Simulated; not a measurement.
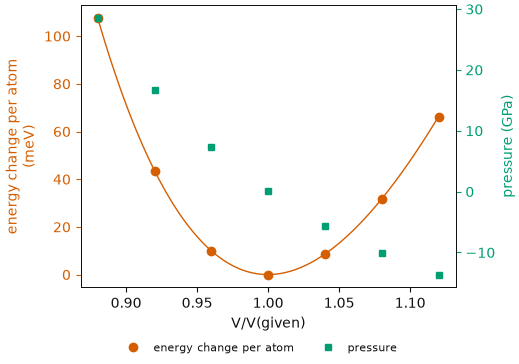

How it was computed, with an electronic-structure code: plane-wave DFT, scalar-relativistic PAW made under PBE with cores redone for the functional, no dispersion; the given relaxed cell is scaled uniformly, energy at zero smearing counts from the unscaled cell, pressure at the given Fermi-Dirac smearing is positive in compression. Level: r2SCAN, no spin polarisation.

wave cutoff 500 eV; smearing width 0.1 eV; k mesh 17×17×17.

Cell as given: a = 2.461 Å, b = 2.461 Å, c = 2.461 Å, α = 109.47°, β = 109.47°, γ = 109.47°; 1 atom.

Energy change per atom and pressure against V/V(given) for Cu, space group Im-3m (No. 229).

V(given) is 11.48 Å³/atom.

A third-order Birch–Murnaghan fit gives V0 = 11.47 Å³/atom, B0 = 161 GPa and B′ = 5.1. The energy change per atom is 108 meV at V/V(given) 0.88 and 66 meV at 1.12; the lowest computed point is at V/V(given) 1.00 (0 meV). The pressure falls from 28.52 GPa at V/V(given) 0.88 to −13.64 GPa at 1.12, and changes sign near 1.00.

Timing: 7 timed runs behind this (r2SCAN equation of state) took 4.6 to 8.5 s of wall time each (median 5.8 s), on one thread of Intel Xeon Platinum 8259CL (Skylake/Cascade Lake). The hosts were shared with other jobs. The program was a development build.
